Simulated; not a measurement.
# Geometry relaxation of Zr

- system: Zr (1 atom in the cell)
- method: DFT, PBE, PAW with the program's default frozen-core files, scalar-relativistic, no spin polarisation

Its volume is 0.52 times that of the source entry. It belongs to a series of runs on one base structure; here: shape and atoms relaxed at 0.52 of the volume.

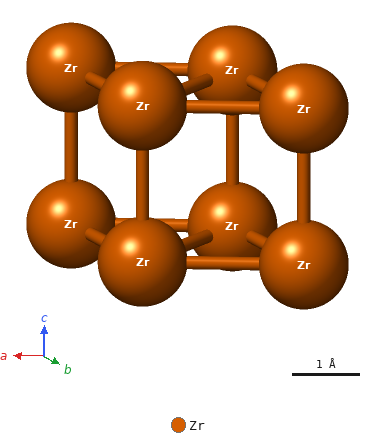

**Figure 1.** The structure as given in the input (ball-and-stick view of the cell of the calculation, seen at an oblique angle). Near neighbours in the crystal (not all of them lie inside the picture): Zr has 8 Zr at 2.43 Å.

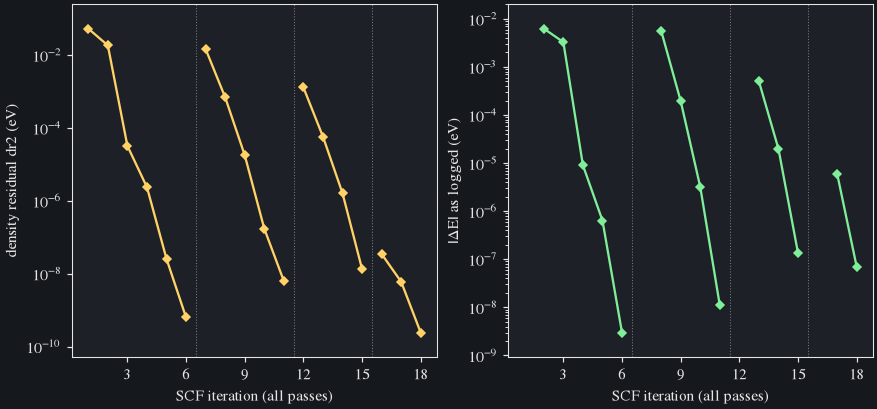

**Figure 2.** Convergence of the self-consistent field: density residual dr2 and size of the energy change against the SCF iteration. The dotted lines part the SCF passes of the relaxation: geometry steps, rejected trials and re-solves on a re-selected basis. The passes take 6, 5, 4 and 3 iterations.

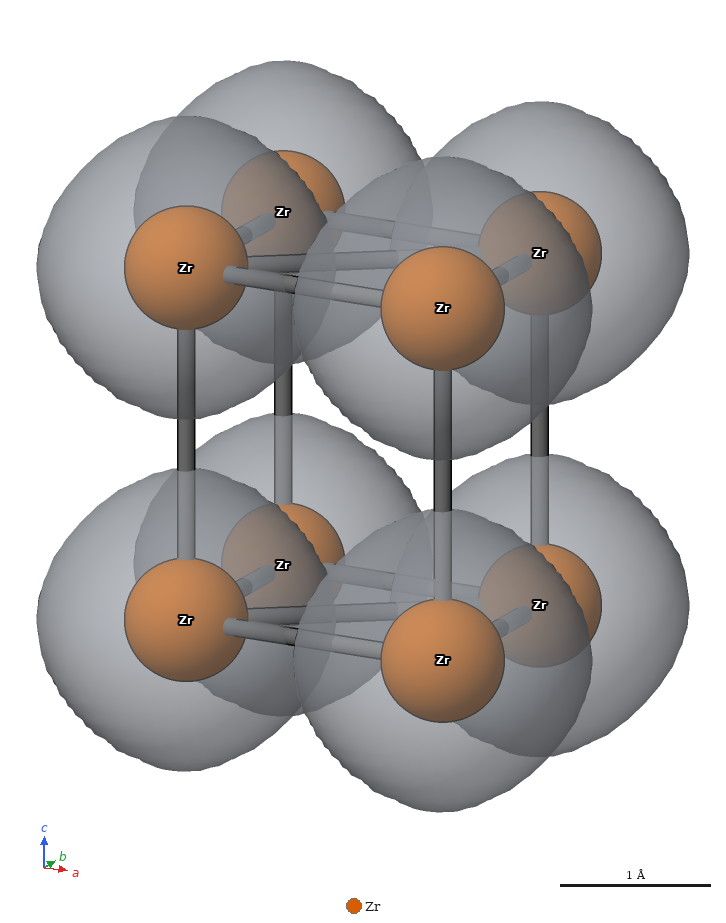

**Figure 3.** Isosurface of the valence pseudo-density at 0.8 e/Å³ (grey), seen slightly off an axis. Sticks mark near contacts. The outline is the cell set on symmetry axes. At this value the density breaks into separate islands; it holds about 70 % of the electrons treated as valence (semicore included). It is pinched off along the Zr–Zr (2.39 Å) and Zr–Zr (2.45 Å) contacts. On the grid the lowest density along these lines, outside the cores, is 0.6 e/Å³ (Zr–Zr, 2.39 Å) and 0.53 e/Å³ (Zr–Zr, 2.45 Å). In a PAW calculation such maps are meaningful between the atoms, not at the nuclei.

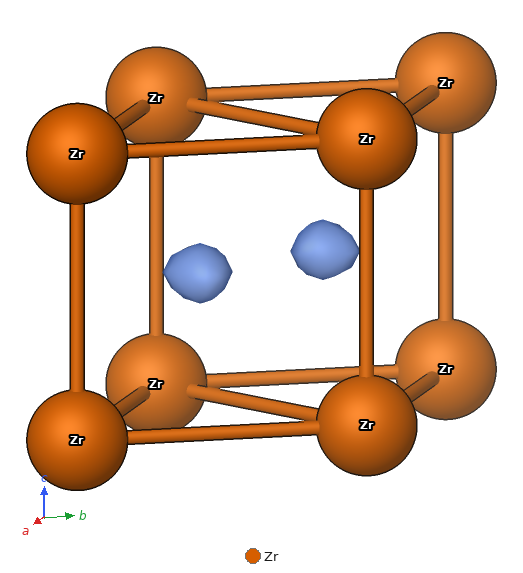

**Figure 4.** Isosurface of the ELF at 0.5 (blue), seen slightly off an axis. Core shells and regions of very low density are left out. Sticks mark near contacts. The outline is the cell set on symmetry axes. Along the contacts the grid gives the following. Zr–Zr (2.39 Å): the ELF is about 0.20 at the midpoint; no localised pair between them. Zr–Zr (2.45 Å): the ELF is about 0.15 at the midpoint; no shared electron pair.

The input that produced these results follows, with the program's output.

## Input file
```yaml
crystal:
  lattice:
    - [2.4285293447, 0.0, 0.0]
    - [-1.2142646724, 2.1031681064, 0.0]
    - [0.0, 0.0, 2.4300580254]
  atoms:
    - { symbol: Zr, position: [0.0, 0.0, 0.0] }
kpoints:
  mp_grid: { grid: [16, 16, 14] }
scf:
  occupations: { method: fermi_dirac, width: 0.1 }
hamiltonian:
  xc: pbe
  pseudopotentials: { kind: paw }
output:
  forces: true
  stress: true
  write_density: true
  write_potential: true
  elf: true
  volumetric_format: npy
relax:
  f_tol: 0.005
  max_steps: 30
  cell: { stress_tol: 0.49, fix: [volume] }
```

Run as:
```bash
dft run input.yaml --threads 1 --pin off --max-ram 2048MiB --backend cpu --events-out ev --progress --plain --runs-dir out
```

## The program's output
```
Engine: dft, x86_64-unknown-linux-gnu
Pseudopotentials: kind: paw
Pseudopotential: Zr, paw, valence charge 12, recommended cutoff 420 eV (normal), Zr.paw
Functional definition: PBE
  parameter kappa = 0.804
  parameter beta = 0.06672455060314922
  exchange = pbe_x(kappa = kappa, mu = beta*pi^2/3)
  correlation = pbe_c(beta = beta)
Crystal: 1 atoms, lattice volume = 12.412 Å³
Basis set: ecut = 420 eV, 231 PW (Γ), exchange–correlation on 36×36×36 points (8 copies of the dense FFT grid, shifted against one another)
Bands: 10, of which v1, the nominal top of the filled ones, is band 6 counted from 1 (5 counted from 0)
Symmetry: 24 space group operations
Space group: P6/mmm (ITA 191), of the structure as read, at distance tolerance 2.3e-5 Å
k-points: 240 of 3584
Non-local potential: Zr, projectors of the file, l = 0: 3, l = 1: 2, l = 2: 2, l = 3: 2
PAW form: soft (Blöchl's): semilocal exchange-correlation on the pseudo side does not see the compensation charge
PAW one-centre angular grid: Zr, 590 points (default); XC on 64 Gauss nodes
Initial density: superposition of atomic densities (neutral atoms: chi_scale 0, normalization atom), corrected by the library's trained network
Initial wavefunctions: pseudopotential atomic-orbital guess
Functional: x = pbe(κ = 0.804, μ = 0.2195149727645171), c = pbe(β = 0.06672455060314922)
SCF iter   1: F=—  HF=-4179.851603 eV  |F-HF|=—  |Δ(HF+E_count)|=         —  Δρ=3.00e-2  dr2=5.32e-2  ethr=1.77e-3  ⟨swp⟩=5.0  Hψ=15028  notcnv=0
preconditioner: auto → none  [metal: Δε(μ)=0.044 eV  Ē_g=23.310 eV  σ=0.100 eV  W_gap=0.11  n_scr=2 (ndim 8)  ℏωp=33.3 eV  f_vac=0.000  D(μ)=0.46/eV (n_scr^D=2)  sad-step TF]
SCF iter   2: F=—  HF=-4179.845321 eV  |F-HF|=—  |Δ(HF+E_count)|=   6.28e-3  Δρ=1.75e-2  dr2=1.84e-2  ethr=4.44e-4  ⟨swp⟩=1.0  Hψ=4320  notcnv=0
SCF iter   3: F=—  HF=-4179.842029 eV  |F-HF|=—  |Δ(HF+E_count)|=   3.29e-3  Δρ=8.58e-4  dr2=3.21e-5  ethr=1.53e-4  ⟨swp⟩=2.0  Hψ=3317  notcnv=0
SCF iter   4: F=—  HF=-4179.842038 eV  |F-HF|=—  |Δ(HF+E_count)|=   9.04e-6  Δρ=1.76e-4  dr2=2.36e-6  ethr=2.67e-7  ⟨swp⟩=2.7  Hψ=3734  notcnv=0
iter 5 did not close the SCF: its close was put off for the readings that it lacked (scf_convergence_deferred on its scf_iter line)
SCF iter   5: F=-4179.842037 eV  HF=-4179.842037 eV  |F-HF|=8.34e-9  |Δ(HF+E_count)|=   6.39e-7  Δρ=2.06e-5  dr2=2.54e-8  ethr=1.97e-8  ⟨swp⟩=2.4  Hψ=3616  notcnv=0
SCF iter   6: F=-4179.842037 eV  HF=-4179.842037 eV  |F-HF|=3.28e-10  |Δ(HF+E_count)|=   2.97e-9  Δρ=3.07e-6  dr2=6.28e-10  ethr=2.12e-10  ⟨swp⟩=5.1  Hψ=12533  notcnv=0
SCF 1 converged in 6 iterations: F = -4179.842037 eV  dr2 = 6.28e-10
  greatest PAW one-centre occupation: 0.997 electrons in one spin orbital (limit 2), on the Zr atom at site 0 (counted from 0), in its partial waves of l = 0
relax step   1: F+E_penalty+E_count = -4179.84203724 eV  Δ(F+E_penalty+E_count) = +0.000e0 eV  max|allowed force component| = 0.000e0 eV/Å  Δτ_max = 0.0000 Å  P = +173.485 GPa  Ω = 12.412 Å³  fix = [volume]  reactions: volume +173.485 GPa  (6 SCF iters, accepted)
Basis set: ecut = 420 eV, 229 PW (Γ), exchange–correlation on 36×36×36 points (8 copies of the dense FFT grid, shifted against one another)
Initial density: handed on by an earlier stage of this run
Initial wavefunctions: those handed on with the density
iter 1 solved again at ethr=1.23e-4 eV; its pass at ethr=3.10e-3 eV (dr2=1.48e-2 eV) is discarded
SCF iter   1: F=—  HF=-4179.861680 eV  |F-HF|=—  |Δ(HF+E_count)|=         —  Δρ=1.03e-2  dr2=1.46e-2  ethr=1.23e-4  ⟨swp⟩=1.0  Hψ=18817  notcnv=0
preconditioner: auto → none  [metal: Δε(μ)=0.005 eV  Ē_g=23.296 eV  σ=0.100 eV  W_gap=0.01  n_scr=2 (ndim 8)  ℏωp=33.3 eV  f_vac=0.000  D(μ)=0.64/eV (n_scr^D=8)]
SCF iter   2: F=—  HF=-4179.855978 eV  |F-HF|=—  |Δ(HF+E_count)|=   5.70e-3  Δρ=2.79e-3  dr2=6.90e-4  ethr=1.22e-4  ⟨swp⟩=2.3  Hψ=3661  notcnv=0
SCF iter   3: F=—  HF=-4179.855783 eV  |F-HF|=—  |Δ(HF+E_count)|=   1.95e-4  Δρ=7.45e-4  dr2=1.78e-5  ethr=5.75e-6  ⟨swp⟩=2.2  Hψ=3637  notcnv=0
SCF iter   4: F=—  HF=-4179.855779 eV  |F-HF|=—  |Δ(HF+E_count)|=   3.19e-6  Δρ=5.61e-5  dr2=1.71e-7  ethr=1.48e-7  ⟨swp⟩=1.4  Hψ=2799  notcnv=0
SCF iter   5: F=-4179.855779 eV  HF=-4179.855779 eV  |F-HF|=3.93e-9  |Δ(HF+E_count)|=   1.10e-8  Δρ=1.35e-5  dr2=6.26e-9  ethr=8.33e-10  ⟨swp⟩=7.7  Hψ=11669  notcnv=0
SCF 2 converged in 5 iterations: F = -4179.855779 eV  dr2 = 6.26e-9
relax step   2: F+E_penalty+E_count = -4179.85577947 eV  Δ(F+E_penalty+E_count) = -1.374e-2 eV  max|allowed force component| = 0.000e0 eV/Å  Δτ_max = 0.0000 Å  P = +173.050 GPa  Ω = 12.412 Å³  energy of the carried Pulay correction = +8.902e-6 eV  fix = [volume]  reactions: volume +173.050 GPa  (5 SCF iters, dr2 threshold 1.00e-7 eV, accepted)
iter 1 solved again at ethr=1.07e-5 eV; its pass at ethr=3.10e-3 eV (dr2=1.28e-3 eV) is discarded
SCF iter   1: F=—  HF=-4179.859880 eV  |F-HF|=—  |Δ(HF+E_count)|=         —  Δρ=3.07e-3  dr2=1.29e-3  ethr=1.07e-5  ⟨swp⟩=1.2  Hψ=17669  notcnv=0
preconditioner: auto → none  [metal: Δε(μ)=0.021 eV  Ē_g=23.328 eV  σ=0.100 eV  W_gap=0.05  n_scr=2 (ndim 8)  ℏωp=33.3 eV  f_vac=0.000  D(μ)=0.61/eV (n_scr^D=8)]
SCF iter   2: F=—  HF=-4179.859377 eV  |F-HF|=—  |Δ(HF+E_count)|=   5.02e-4  Δρ=8.15e-4  dr2=5.75e-5  ethr=1.07e-5  ⟨swp⟩=2.3  Hψ=3658  notcnv=0
SCF iter   3: F=—  HF=-4179.859358 eV  |F-HF|=—  |Δ(HF+E_count)|=   1.97e-5  Δρ=2.22e-4  dr2=1.61e-6  ethr=4.79e-7  ⟨swp⟩=2.2  Hψ=3633  notcnv=0
SCF iter   4: F=-4179.859358 eV  HF=-4179.859358 eV  |F-HF|=1.76e-9  |Δ(HF+E_count)|=   1.34e-7  Δρ=1.68e-5  dr2=1.33e-8  ethr=8.33e-10  ⟨swp⟩=7.8  Hψ=12595  notcnv=0
SCF 3 converged in 4 iterations: F = -4179.859358 eV  dr2 = 1.33e-8
relax step   3: F+E_penalty+E_count = -4179.85935765 eV  Δ(F+E_penalty+E_count) = -3.578e-3 eV  max|allowed force component| = 0.000e0 eV/Å  Δτ_max = 0.0000 Å  P = +172.837 GPa  Ω = 12.412 Å³  energy of the carried Pulay correction = +6.234e-6 eV  fix = [volume]  reactions: volume +172.837 GPa  (4 SCF iters, dr2 threshold 1.00e-7 eV, accepted)
Basis set: ecut = 420 eV, 229 PW (Γ), exchange–correlation on 36×36×32 points (8 copies of the dense FFT grid, shifted against one another)
Initial wavefunctions: pseudopotential atomic-orbital guess (no wavefunctions were taken with the density)
iter 1 solved again at ethr=3.81e-8 eV; its pass at ethr=3.10e-3 eV (dr2=4.57e-6 eV) is discarded
SCF iter   1: F=—  HF=-4179.859352 eV  |F-HF|=—  |Δ(HF+E_count)|=         —  Δρ=5.67e-5  dr2=3.46e-8  ethr=3.81e-8  ⟨swp⟩=3.1  Hψ=21370  notcnv=0
preconditioner: auto → none  [metal: Δε(μ)=0.009 eV  Ē_g=23.315 eV  σ=0.100 eV  W_gap=0.02  n_scr=2 (ndim 8)  ℏωp=33.3 eV  f_vac=0.000  D(μ)=0.61/eV (n_scr^D=8)]
SCF iter   2: F=—  HF=-4179.859358 eV  |F-HF|=—  |Δ(HF+E_count)|=   6.02e-6  Δρ=2.71e-5  dr2=5.98e-9  ethr=2.88e-10  ⟨swp⟩=2.1  Hψ=3750  notcnv=0
SCF iter   3: F=-4179.859359 eV  HF=-4179.859359 eV  |F-HF|=1.88e-9  |Δ(HF+E_count)|=   6.95e-8  Δρ=4.59e-6  dr2=2.39e-10  ethr=8.00e-12  ⟨swp⟩=4.7  Hψ=11747  notcnv=0
SCF 4 converged in 3 iterations: F = -4179.859359 eV  dr2 = 2.39e-10
relax step   4: F+E_penalty+E_count = -4179.85935855 eV  Δ(F+E_penalty+E_count) = -8.955e-7 eV  max|allowed force component| = 0.000e0 eV/Å  Δτ_max = 0.0000 Å  P = +172.836 GPa  Ω = 12.412 Å³  fix = [volume]  reactions: volume +172.836 GPa  stress off target by 4.75e-1 GPa on what of the cell is left free  SCF on the basis re-selected at this cell (its energy is not comparable with the rows above)  (3 SCF iters)
basis re-selected at this cell: Δ(F+E_penalty+E_count) = -8.955e-7 eV, ΔP = -0.001 GPa vs the last step (what re-selecting the basis moved, of the pressure what is left beyond the Pulay correction that the steps carried, after the strain that the cell walked since its last selection, with what the two solves' SCF thresholds leave and, on support functions, any second-order correction that the steps lacked; it is no measure of the basis error at this ecutwfc). The dense FFT grid was sized anew with the basis: this SCF ran on 18×18×16 points, the steps before it on 18×18×18, so part of this shift can come from that change (see relax.cell in the input reference). This SCF's stress stands 4.75e-1 GPa from its target on what of the cell is left free (relax.cell.stress_tol is 4.90e-1 GPa) and its largest allowed force component is 0.00e0 eV/Å (relax.f_tol is 5.00e-3 eV/Å): within both
SCF converged after 3 iterations
Free energy (F): -4179.859359 eV
Harris-Foulkes:  -4179.859359 eV  (|F-HF|=1.88e-9)
Internal energy: -4179.839868 eV  (E = F + TS)
E sigma→0 (E₀):  -4179.849613 eV
Entropy (-TS):   -0.019491 eV (-19.491 meV/atom)
Fermi energy:    27.171087 eV
--- Per-component energies (eV) ---
  E_band       = 61.467696
  E_kinetic    = 360.203189
  E_local      = -339.181741  (includes V_loc(G=0)·N_el)
  E_nonlocal   = 85.144418
  E_hartree    = 120.460334
  E_xc         = -169.749886
  E_vxc        = -202.035837  (∫ρ·V_xc dr)
  E_paw        = -2956.780405  (= ΣΔE_a)
  E_vpaw       = -83.583041  (= ΣTr[D̂ρ^β])
  E_aug_tail   = 0.000027  (compensation charges beyond the density's cutoff)
  E_ewald      = -1279.935803
  E_smearing   = -0.019491  (= −TS)
  E_closure    = 0.000000  (closes the sum)
  Σ components = -4179.859359   (vs F -4179.859359, Δ=0.00e0)
--- Forces (eV/Å), atoms counted from 1 ---
  atom   1  Zr    -0.00000000     0.00000000     0.00000000
  max |Σ_I F_I| component: 3.29e-32 eV/Å
--- Stress (GPa, compression-positive) ---
      172.598644      -0.000000      -0.000000
       -0.000000     172.598644       0.000000
       -0.000000       0.000000     173.310594
  P = ⅓ Tr σ = 172.8360 GPa (1728.360 kbar)
--- Band table (eV; the first three rows and the last of 240) ---
  k-point 0: bands = ["-22.3812", "2.7572", "3.4800", "3.4800", "22.3647", "23.0614", "28.1830", "28.1830", "38.1991", "38.1991"]
  k-point 1: bands = ["-22.3357", "2.4144", "3.5055", "3.5055", "22.8608", "23.2206", "28.2439", "28.2439", "37.7290", "37.7290"]
  k-point 2: bands = ["-22.2056", "1.5213", "3.5776", "3.5776", "23.3904", "24.4854", "28.4191", "28.4191", "36.5912", "36.5912"]
  k-point 239: bands = ["-19.5997", "-0.8784", "-0.6231", "0.0326", "21.7688", "22.8984", "30.0726", "31.7163", "39.4921", "45.5785"]
--- Relaxed structure (3 steps of the walk, 3 accepted, 1 SCFs on fresh bases) ---
  F+E_penalty+E_count = -4179.85935855 eV   max|allowed force component| = 0.000e0 eV/Å   (the final SCF, on the basis selected at the relaxed cell)
  cell:  # Å, volume = 12.4118 Å³
    - [2.4488682245633027, 2.910926871808802e-11, -4.4354164986614936e-30]
    - [-1.2244341123068607, 2.120782092977761, -3.2322478141424536e-19]
    - [1.0780639621505805e-33, -3.7346276396505155e-19, 2.389860344372525]
  atoms:
    - { symbol: Zr, position: [0.0, 0.0, 0.0] }
```

## File v_z.tsv
```
# z_ang	v_es[eV]	v_tot[eV]
# format = dft-planar-average/11
# xc	pbe
# density_cutoff_ev	1680
# datasets	Zr=:simpson_from_first_knot:soft
# lattice	2.448868225	0.000000000	-0.000000000
# lattice	-1.224434112	2.120782093	-0.000000000
# lattice	0.000000000	-0.000000000	2.389860344
# sites	1
# site	40	0.000000000	0.000000000	0.000000000
0.000000	-3.896043e0	-2.151309e1
0.149366	-2.753252e0	-2.014274e1
0.298733	5.132293e-1	-1.615245e1
0.448099	5.443908e0	-1.008547e1
0.597465	1.120433e1	-2.941456e0
0.746831	1.660752e1	3.771288e0
0.896198	2.053380e1	8.710489e0
1.045564	2.271005e1	1.136731e1
1.194930	2.340823e1	1.209915e1
1.344296	2.271005e1	1.136731e1
1.493663	2.053380e1	8.710489e0
1.643029	1.660752e1	3.771288e0
1.792395	1.120433e1	-2.941456e0
1.941762	5.443908e0	-1.008547e1
2.091128	5.132293e-1	-1.615245e1
2.240494	-2.753252e0	-2.014274e1
```

## Trajectory as extended XYZ (Å, eV, eV/Å), 4 frames, from step=1 to step=4
```
1
Lattice="2.4285 0.0000 0.0000 -1.2143 2.1032 0.0000 0.0000 0.0000 2.4301" Properties=species:S:1:pos:R:3:forces:R:3 step=1 energy=-4179.84204 pressure_GPa=173.49
Zr    0.0000    0.0000    0.0000    0.0000   0.0000   0.0000
1
Lattice="2.4577 0.0000 0.0000 -1.2289 2.1285 0.0000 0.0000 0.0000 2.3727" Properties=species:S:1:pos:R:3:forces:R:3 step=2 energy=-4179.85578 pressure_GPa=173.05
Zr    0.0000    0.0000    0.0000    0.0000   0.0000   0.0000
1
Lattice="2.4489 0.0000 0.0000 -1.2244 2.1208 0.0000 0.0000 0.0000 2.3899" Properties=species:S:1:pos:R:3:forces:R:3 step=3 energy=-4179.85936 pressure_GPa=172.84
Zr    0.0000    0.0000    0.0000    0.0000   0.0000   0.0000
1
Lattice="2.4489 0.0000 0.0000 -1.2244 2.1208 0.0000 0.0000 0.0000 2.3899" Properties=species:S:1:pos:R:3:forces:R:3 step=4 energy=-4179.85936 pressure_GPa=172.84
Zr    0.0000    0.0000    0.0000    0.0000   0.0000   0.0000
```

## Key numbers

| quantity | value |
| --- | --- |
| outcome | converged |
| space group (tolerance 0.01 Å) | P6/mmm (191) |
| electrons treated | 12 |
| free energy | −4179.8594 eV |
| Fermi energy | 27.171 eV |
| pressure | 172.84 GPa |
| final volume | 12.41 Å³ |
| largest force (length of the vector) at the end | under 0.001 eV/Å |
| final cell | a = 2.449 Å, b = 2.449 Å, c = 2.390 Å, α = 90.00°, β = 90.00°, γ = 120.00° |
| hardware | 1 thread of Intel Xeon (Granite Rapids), 64 GiB of memory available, shared host |
| wall time | 4.4 s |
| peak memory | 0.4 GiB |

## Notes

The cell is under a pressure of 173 GPa at this level, so it is not at its volume of zero pressure.
